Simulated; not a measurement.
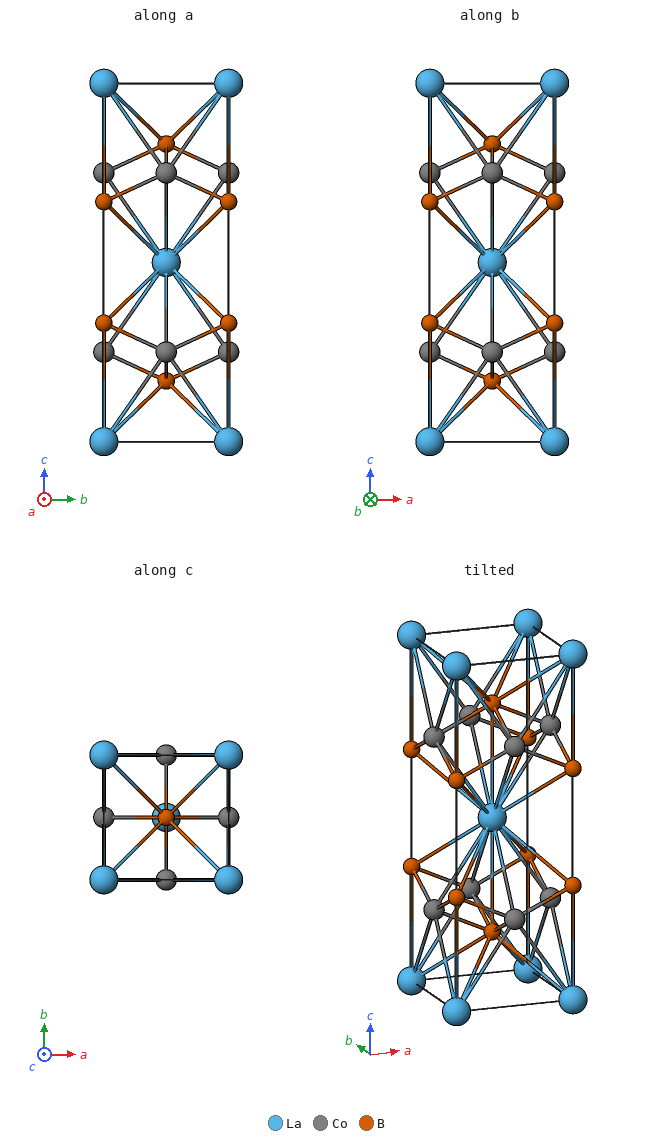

This ball-and-stick model is shown along the a axis, along the b axis, along the c axis and slightly off an axis. The wireframe shows the conventional unit cell.

Lattice parameters: a = 3.581 Å, b = 3.581 Å, c = 10.289 Å, α = 90.00°, β = 90.00°, γ = 90.00°.

Question: Reconstruct the structure as a table of Wyckoff sites, with free fractional coordinates to two decimals.

Answer: Space group I4/mmm (No. 139).
```
atom  site     x     y     z
  La    2a  0.00  0.00  0.00
  Co    4d  0.00  0.50  0.25
   B    4e  0.00  0.00  0.33
```

The initial geometry was a structure type known for this compound. Earlier steps of the study may have refined or changed the cell and positions. A calculation with the program used it as input.

Run time: the r2SCAN single point behind this (5 atoms in its input) took 33 s on 4 threads of Intel Xeon Platinum 8488C (Sapphire Rapids), with a peak memory of 1.1 GiB. The host was shared, and the program was a development build.
